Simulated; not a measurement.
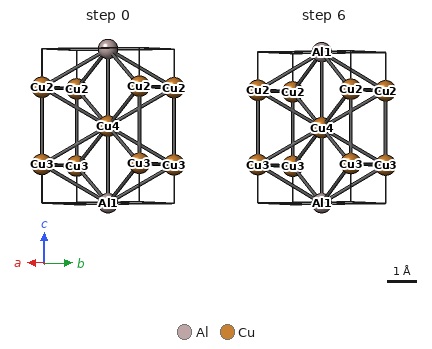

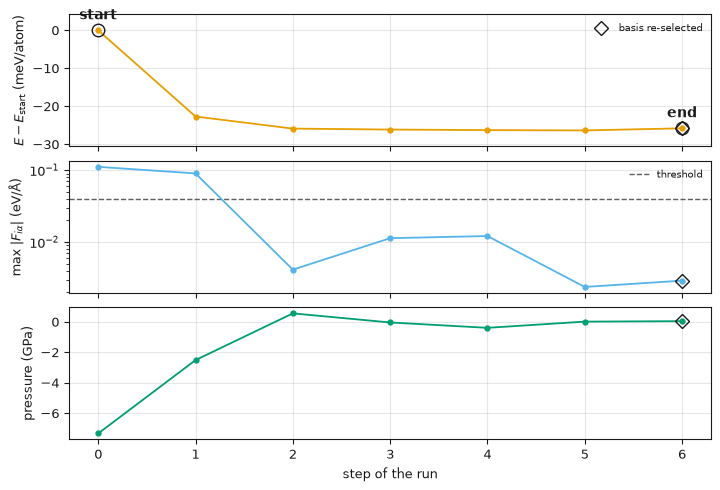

First and last geometry of a relaxation of solid AlCu₃ (a generated structure, set up in Pmmm) (coarse preliminary run), with the history of the run. A ball-and-stick model of the cell of the calculation, seen from a free direction.

Level of theory: DFT PBE, scalar-relativistic, plane waves, PAW. Set-up: plane-wave cutoff 420 eV; k-point mesh 6 × 4 × 4; occupations gaussian; smearing width 0.1 eV; no spin polarisation; cell and atoms relaxed; force threshold 0.04 eV/Å; at most 70 steps.

Read the history and describe the run.

Answer. It converged. The largest moves relative to the cell, 0.019 Å, are those of Cu2 and Cu3. Cu2 goes along −c. Al stays in place. The drawn cell changes as follows: a 2.672 → 2.674 Å (+0.1 %), b 3.779 → 3.603 Å (−4.6 %), c 5.344 → 5.232 Å (−2.1 %); the volume changes by −6.6 %. Among the contacts that change: Cu2–Cu3 2.672 → 2.577 Å, Cu2–Cu4 2.672 → 2.587 Å, Al1–Cu2 2.672 → 2.607 Å, Al1–Cu4 2.672 → 2.616 Å. The space group stays Pmmm (No. 47). The energy falls by 25.8 meV per atom in 5 accepted moves (6 points after the start). The largest force component goes from 0.11 to 0.0029 eV/Å. Pressure: −7.32 GPa at the start and 0.05 GPa at the end. At 1 point the geometry stayed and the basis and grid were re-selected for the new cell (energy shift of 0.6 meV per atom at most each time). Cost: 18 s on 1 thread of Intel(R) Xeon(R) 6975P-C (Granite Rapids), on a shared host, peak memory 0.42 GiB.

Limits of the set-up: the k-point mesh is coarse for a cell with partly filled bands.
